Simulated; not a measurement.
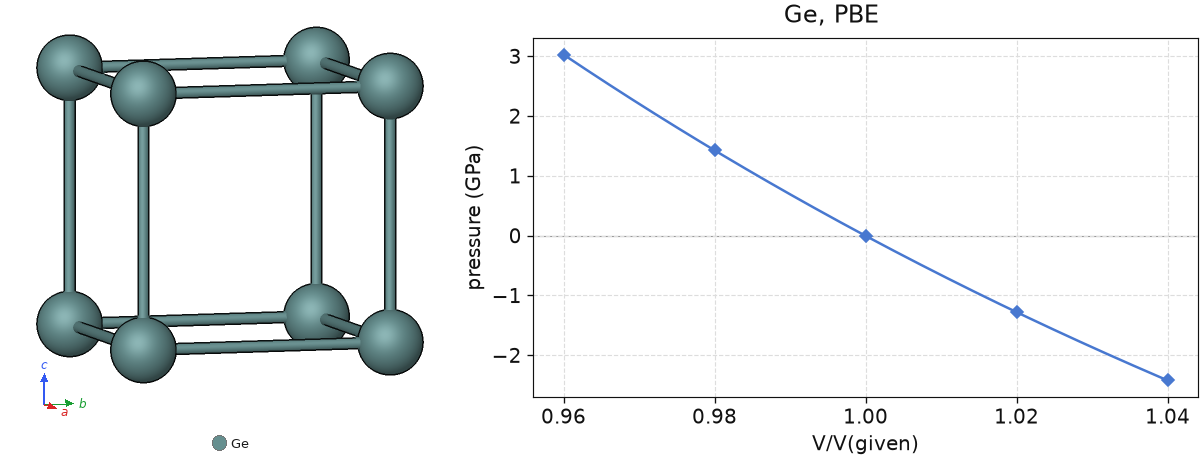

Caption: Pressure against V/V(given) for Ge, space group Pm-3m (No. 221). The conventional cell is drawn beside the plot.

V(given) is 19.95 Å³/atom.

The pressure falls from 3.027 GPa at V/V(given) 0.96 to −2.420 GPa at 1.04, and changes sign near 1.00. The volume at zero pressure from a fit of the pressures is 19.9 Å³/atom. The bulk modulus from that fit is 67.8 GPa.

How it was computed, with an electronic-structure code: periodic Kohn-Sham DFT of a crystal at fixed atoms, scaled to the stated factor times the given cell; pressure positive in compression. Level: PBE.

| setting | value |
| --- | --- |
| method | frozen-core PAW |
| relativity | scalar |
| k mesh | 13×13×13 |
| occupations | Fermi–Dirac |
| smearing width | 0.05 eV |
| wave cutoff | 420 eV |
| PAW set | soft_2 |

Cell as given: a = 2.712 Å, b = 2.712 Å, c = 2.712 Å, α = 90.00°, β = 90.00°, γ = 90.00°; 1 atom.

Run times: 5 timed runs behind this took 2.2 to 7.8 s of wall time each (median 2.4 s), on one thread (processor not recorded). The program was a development build.
